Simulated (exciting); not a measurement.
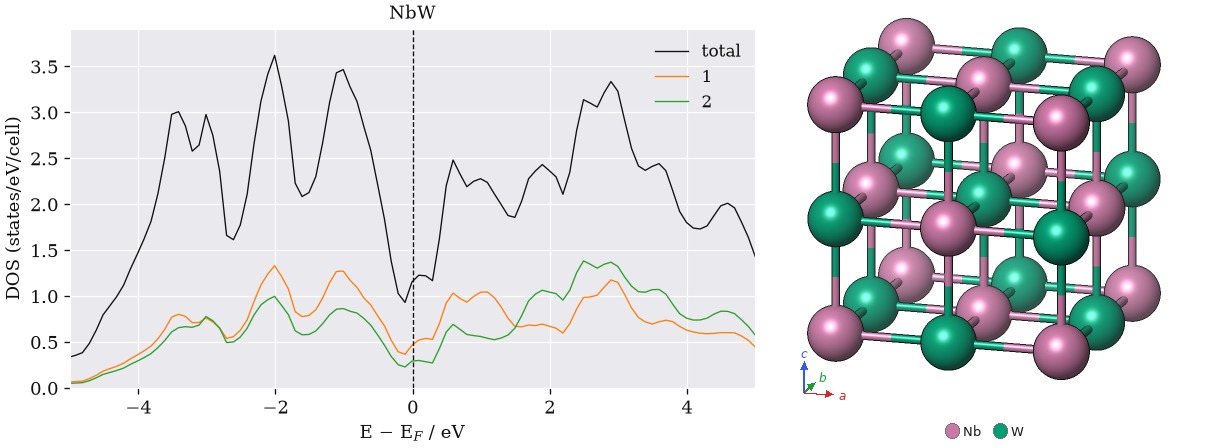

Density of states, beside the structure. Energies are counted from the Fermi level. The partial curves are projected inside the muffin-tin spheres; the rest of the total lies in parts that aren't drawn and between the spheres.

Structure: rocksalt NbW, space group Fm-3m (No. 225), 2 atoms in the primitive cell; cubic a = 5.359 Å.

exciting; LDA with TS dispersion, all-electron LAPW+lo, shipped species files, valence relativity iora*, no spin polarisation, no spin-orbit coupling, 9×9×9 k mesh, Fermi-Dirac smearing of 0.01 eV.

### Assign each number in the legend. The candidates: Nb, W.

1 is W; 2 is Nb.

### What is the density of states at the Fermi level?

It is a metal. The density of states at the Fermi level is about 1.1 per eV and cell (mean within 0.25 eV), or 0.56 per atom.

Spin-orbit coupling is left out, which matters for W. The cell was built by a generator and needn't be a form met in nature.

Time and hardware: the exciting run behind this (2 atoms in its input) took 90 s on one thread of Intel Xeon Platinum 8488C (Sapphire Rapids). The host was shared with other jobs.
